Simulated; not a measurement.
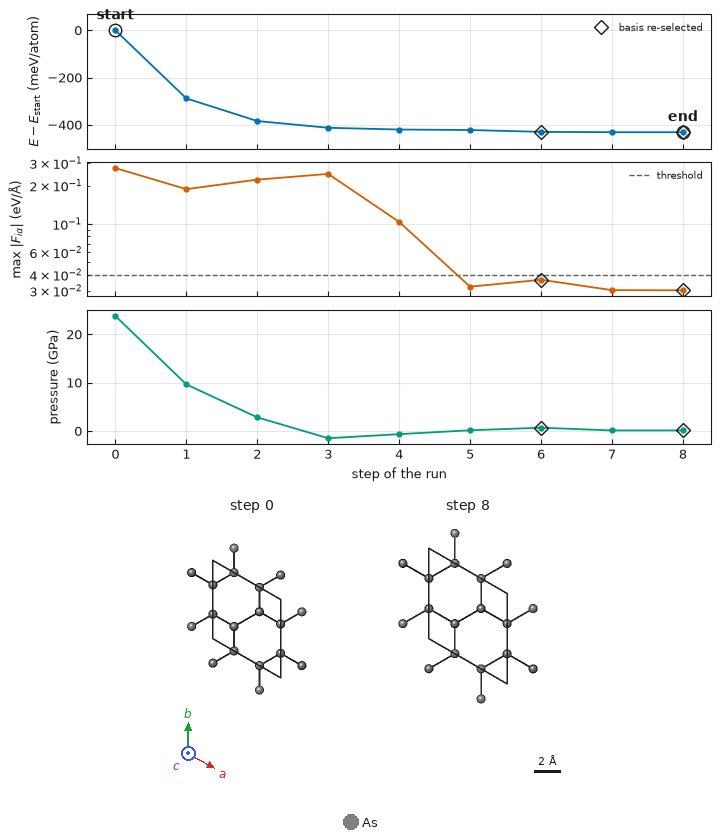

First and last geometry of a relaxation of crystalline As (a generated structure, set up in P6_422) (coarse preliminary run), with the history of the run. Style: ball-and-stick. Shown: the cell of the calculation, along the c axis.

Method: DFT PBE, scalar-relativistic, plane waves, PAW. Set-up: plane-wave cutoff 420 eV; k-point mesh 3 × 3 × 4; occupations gaussian; smearing width 0.1 eV; no spin polarisation; cell and atoms relaxed; force threshold 0.04 eV/Å; at most 70 steps.

> Did the run converge, and what did it change?

It converged. The energy falls by 431 meV per atom in 6 accepted moves (8 points after the start). Largest force component: 0.27 eV/Å at the start, 0.03 eV/Å at the end. Pressure: 23.80 GPa at the start and 0.13 GPa at the end. At 2 points the geometry stayed and the basis and grid were re-selected for the new cell (energy shift of 7.8 meV per atom at most each time). The largest moves relative to the cell, 0.14 Å, are those of As atoms. Cell: a = b 6.068 → 7.003 Å (+15.4 %), c 3.850 → 3.803 Å (−1.2 %). Volume +31.6 %. Some distances before and after: As–As 2.291 → 2.652 Å, As–As 2.272 → 2.346 Å. Bond angles that change, for instance: As–As–As 131.1° → 127.9°. The space group stays P6_422 (No. 181).

| step | E − E(0), meV/atom | largest force component, eV/Å | pressure, GPa | volume, Å³/atom | note |
| --- | --- | --- | --- | --- | --- |
| 0 | 0.00 | 0.2750 | 23.80 | 20.463 |  |
| 1 | -287.91 | 0.1879 | 9.65 | 23.242 |  |
| 2 | -383.72 | 0.2232 | 2.83 | 25.517 |  |
| 3 | -412.16 | 0.2474 | -1.48 | 27.618 |  |
| 4 | -419.60 | 0.1040 | -0.64 | 27.097 |  |
| 5 | -421.67 | 0.0323 | 0.16 | 26.605 |  |
| 6 | -429.48 | 0.0366 | 0.69 | 26.605 | same geometry, new basis |
| 7 | -430.89 | 0.0304 | 0.13 | 26.926 |  |
| 8 | -430.92 | 0.0302 | 0.13 | 26.926 | same geometry, new basis |

Limits of the set-up: the k-point mesh may be coarse for a cell with partly filled bands.

Cost: the PBE cell relaxation behind this (6 atoms in its input) took 1.8 min of wall time on one thread of Intel Xeon at 2.5 GHz (Skylake/Cascade Lake), with a peak memory of 0.4 GiB. Launch command: `dft run input.yaml --threads 1 --pin off --max-ram 2560MiB --backend cpu --events-out ev --progress --plain --runs-dir out`. The host was shared, so the time is rough. The program was a development build.
